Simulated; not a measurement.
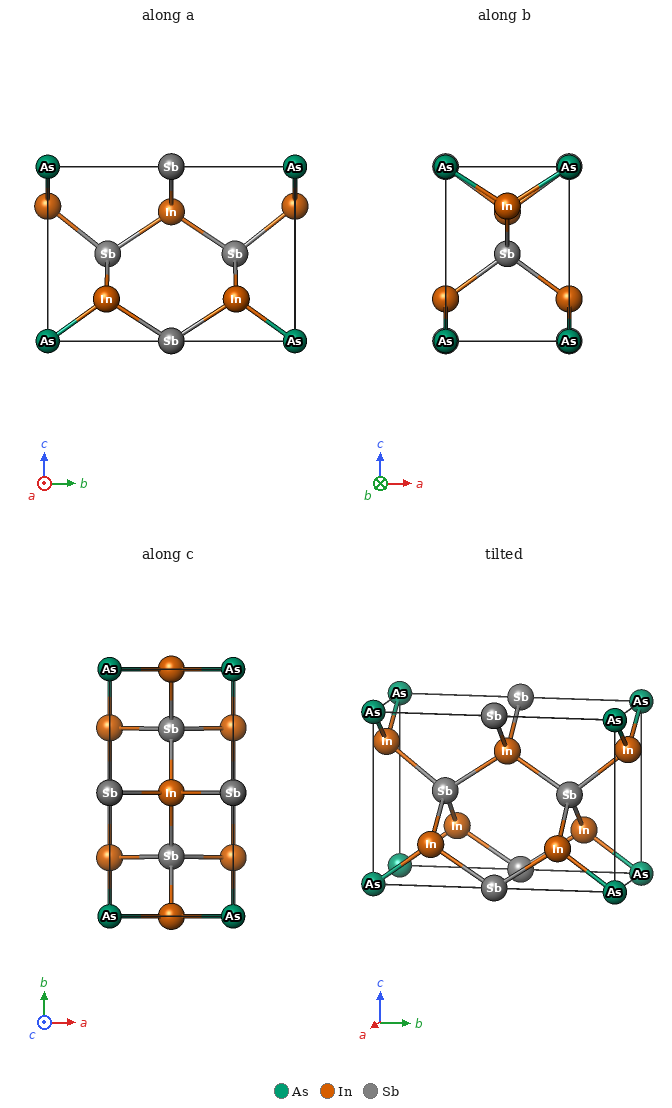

This ball-and-stick model is shown along the a axis, along the b axis, along the c axis and slightly off an axis. One conventional unit cell is framed, with atoms on its boundary repeated.

Lattice parameters: a = 4.5596 Å, b = 9.1267 Å, c = 6.4359 Å, α = 90.000°, β = 90.000°, γ = 90.000°.

Q: From the views, write a CIF in P1 with every atom of the cell, with free fractional coordinates to two decimals.

A:
```cif
data_structure
_symmetry_space_group_name_H-M 'P 1'
_symmetry_Int_Tables_number 1
_cell_length_a 4.5596
_cell_length_b 9.1267
_cell_length_c 6.4359
_cell_angle_alpha 90.000
_cell_angle_beta 90.000
_cell_angle_gamma 90.000
_cell_volume 267.82
loop_
_atom_site_label
_atom_site_type_symbol
_atom_site_fract_x
_atom_site_fract_y
_atom_site_fract_z
_atom_site_occupancy
As1 As 0.00 0.00 0.00 1
In1 In 0.50 0.00 0.77 1
Sb1 Sb 0.50 0.76 0.50 1
In2 In 0.00 0.76 0.24 1
Sb2 Sb 0.00 0.50 0.00 1
In3 In 0.50 0.50 0.74 1
Sb3 Sb 0.50 0.24 0.50 1
In4 In 0.00 0.24 0.24 1
```

Origin of the cell: a structure type filled with these elements by a generator (whether the compound takes this form wasn't checked). Earlier steps of the study, as a rule a relaxation of our own, may have changed the cell and positions, so they can lie some per cent off the listed ones. The program was used for an electronic-structure calculation on it.

The HSE06 single point behind this (8 atoms in its input) took 3.6 min of wall time on 4 threads of Arm Neoverse V1, with a peak memory of 4.3 GiB. The command was `dft run input.yaml --threads 4 --pin off --max-ram 6451MiB --backend cpu --events-out ev --progress --plain --runs-dir out`. The host was shared, so the time is rough. The program was a development build.
